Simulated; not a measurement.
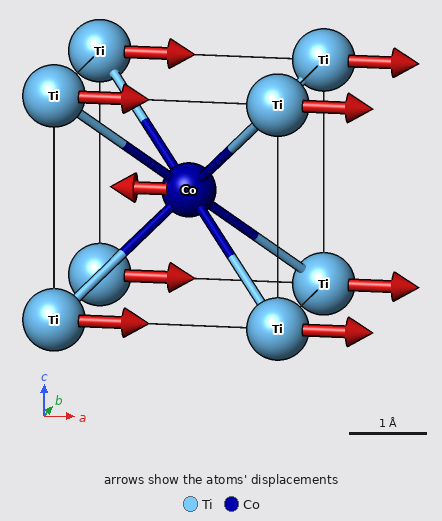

The lowest optical mode of solid TiCo (a generated structure), space group Pm-3m (No. 221), at the zone centre. Displacements are drawn as red arrows; their common scale and sign are arbitrary. A ball-and-stick model of the cell of the calculation, seen slightly off an axis.

The calculation used DFT PBE, scalar-relativistic, plane waves, PAW. Settings: plane-wave cutoff 420 eV; k-point mesh 18 × 18 × 18; occupations gaussian; smearing width 0.2 eV; collinear spin.

The frequencies depend somewhat on the k-mesh and the smearing.

Q: Is this crystal at a minimum with respect to the drawn distortion?

A: Yes: this softest mode has a real frequency, and so have all others here. That speaks for this wave vector alone: the rest of the zone isn't judged here. This is the T₁u mode (triply degenerate; one member of the set is drawn) at 226 cm⁻¹, the only optical level, infrared-active by symmetry. The Ti sublattice moves against the Co sublattice, along a; the kinetic energy is shared as Ti 55 %, Co 45 %. In this calculation the crystal has no gap, so free carriers would screen its infrared response.

Cost: the PBE phonon run behind this took 2.6 min of wall time on one thread of Intel Xeon at 2.7 GHz, with a peak memory of 1.6 GiB. The command was `dft run input.yaml --threads 1 --pin off --max-ram 2560MiB --backend cpu --events-out ev --progress --plain --runs-dir out`. The host was shared with other jobs. The program was a development build.
